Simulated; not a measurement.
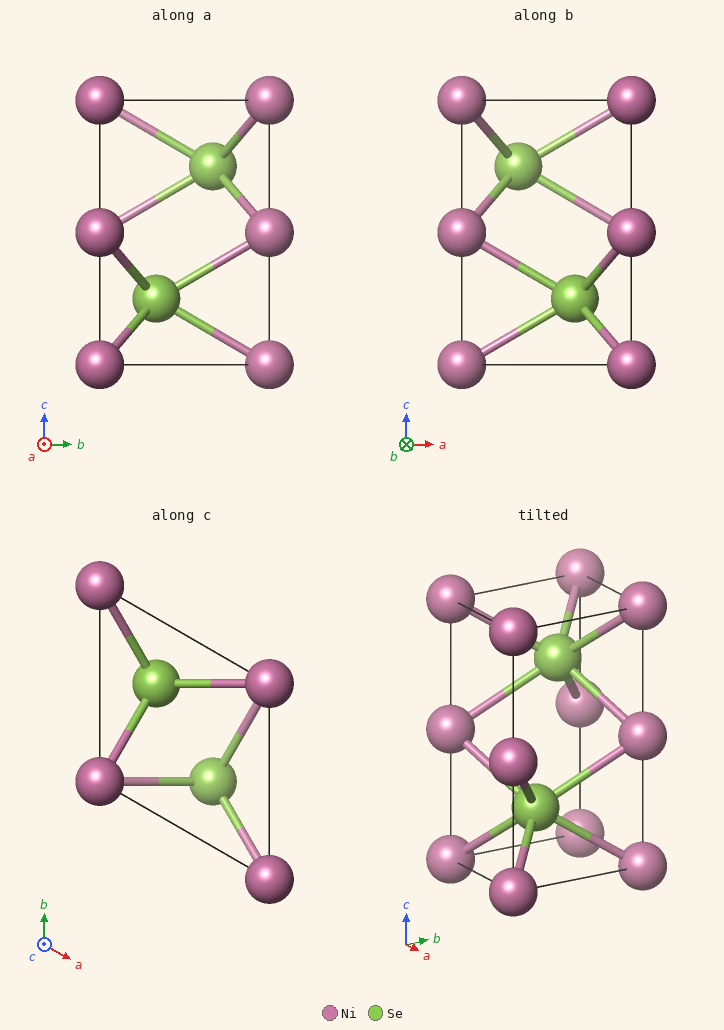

View along the a axis, along the b axis, along the c axis and slightly off an axis, drawn as a ball-and-stick model. One conventional unit cell is framed, with atoms on its boundary repeated.

Lattice parameters: a = 3.698 Å, b = 3.698 Å, c = 4.992 Å, α = 90.00°, β = 90.00°, γ = 120.00°. Put a along x and b in the xy plane.

Q: Set out the cell and atoms as a POSCAR file.

A:
```
Ni Se
1.0
     3.698    0.000    0.000
    -1.849    3.202    0.000
     0.000    0.000    4.992
Ni Se
2 2
Direct
  0.0000 0.0000 0.5000
  0.0000 0.0000 0.0000
  0.3333 0.6667 0.7500
  0.6667 0.3333 0.2500
```

The model is a generated cell, made by putting these elements into a known structure type (the compound may or may not exist in this form); its atoms and cell weren't optimised. The program was used for an electronic-structure calculation on it.

Run time: the run behind this (4 atoms in its input) took 65 s on one thread (processor not recorded). The program was a development build.
